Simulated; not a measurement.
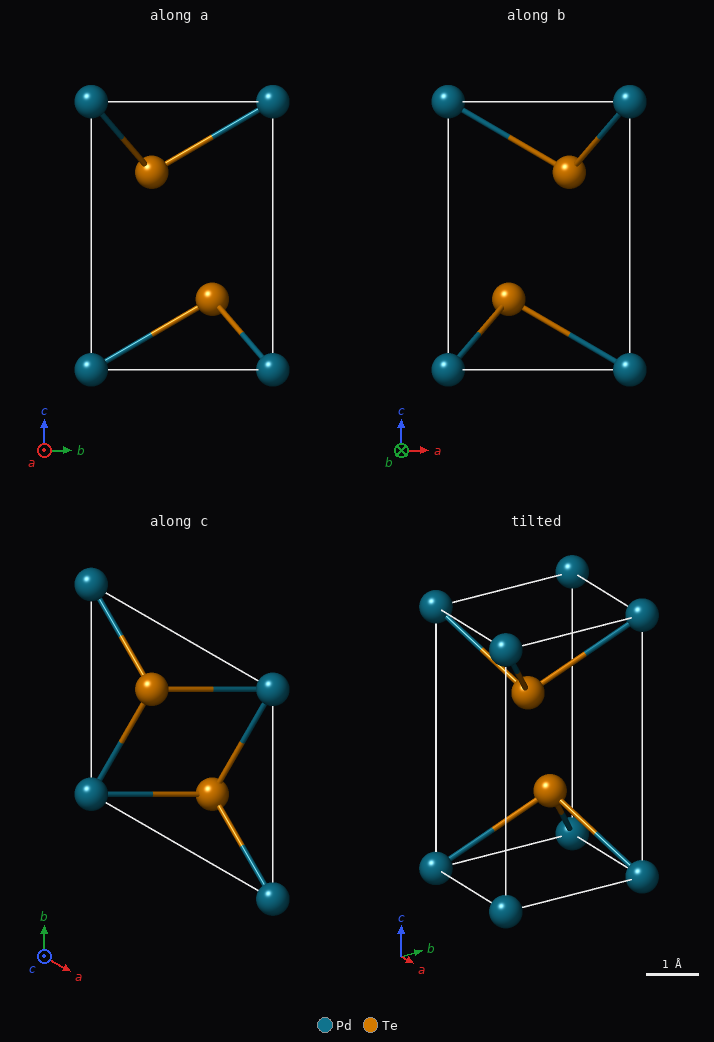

Ball-and-stick representation of a periodic structure, projected along the a axis, along the b axis, along the c axis and slightly off an axis. The parallelepiped is the conventional unit cell.

Lattice parameters: a = 4.054 Å, b = 4.054 Å, c = 5.183 Å, α = 90.00°, β = 90.00°, γ = 120.00°.

**Set out the cell and atoms as a table of Wyckoff sites, with free fractional coordinates to two decimals.**

Space group P-3m1 (No. 164).
```json
{"atom": "Pd", "site": "1a", "x": "0.00", "y": "0.00", "z": "0.00"}
{"atom": "Te", "site": "2d", "x": "0.3333", "y": "0.6667", "z": "0.26"}
```

The structure was taken from a structure type filled with these elements by a generator (whether the compound takes this form wasn't checked). Earlier steps of the study may have refined or changed the cell and positions. A calculation with the program used it as input.

Cost: the PBEsol single point behind this (3 atoms in its input) took 0.91 s on 4 threads of Arm Neoverse V2, with a peak memory of 0.38 GiB. The host was shared with other jobs. The program was a development build.
